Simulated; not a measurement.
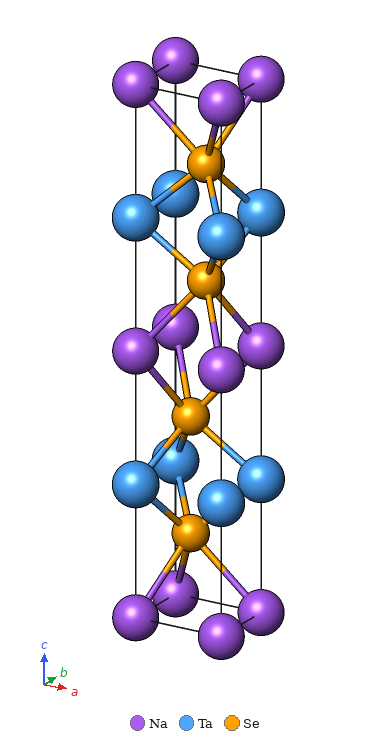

A ball-and-stick rendering, viewed slightly off an axis. The parallelepiped is the conventional unit cell. Cell: a = 3.55 Å, b = 3.55 Å, c = 15.07 Å, α = 90.00°, β = 90.00°, γ = 120.00°.

The model was built from a structure type filled with these elements by a generator (whether the compound takes this form wasn't checked). Earlier steps of the study may have refined or changed the cell and positions. It went into a calculation with the program.

Q: In words:

A: The compound is NaTaSe$_{2}$. It takes space group P6_3/mmc (No. 194) on a primitive hexagonal lattice. Cell content 2 Na, 2 Ta, 4 Se; Z = 2. The coordination shell of Na holds six Se at about 2.9 Å. Ta is surrounded by six Se in a trigonal prismatic arrangement at about 2.6 Å. Each Se has three Na and three Ta in a distorted trigonal prismatic arrangement (about 2.9 Å to Na, 2.6 Å to Ta). Not all metal-metal contacts are counted. With all bonds counted the structure is a three-dimensional framework. Leaving out the bonds to Na, what remains is TaSe2 layers parallel to (001).

Computed with an electronic-structure code, DFT PBE, scalar-relativistic, plane waves, PAW. Settings: 420 eV cutoff, 12×12×4 k-mesh, Gaussian smearing of 0.02 eV, no spin polarisation.

Q: What is the electronic character?

A: A semiconductor at this level, with a gap of 0.45 eV, indirect.

Q: How are the electrons shared out in a Bader analysis?

A: Na +0.82 e; Ta +1.35 e; Se -1.09 e.

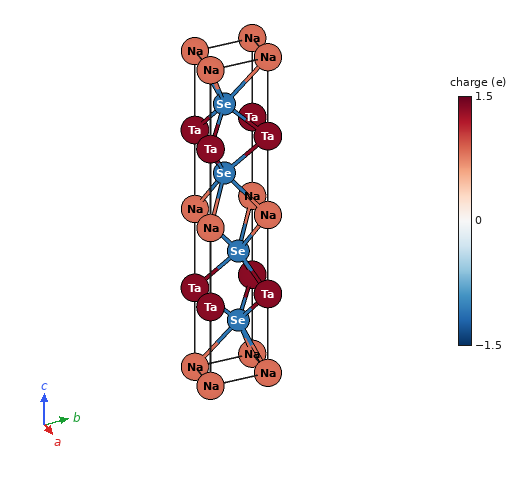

The atoms coloured by those charges. The run's cell of 8 atoms is drawn.

Q: Do the forces and the stress vanish for this geometry?

A: Yes. All forces vanish to within 0.01 eV/Å. The pressure is 0.0 GPa, close to zero.

Cost: the PBE single point behind this (8 atoms in its input) took 4.1 min of wall time on one thread of Arm Neoverse V1, with a peak memory of 1.2 GiB. The command was `dft run input.yaml --threads 1 --pin off --max-ram 2048MiB --backend cpu --events-out ev --progress --plain --runs-dir out`. The host was shared, and the program was a development build.
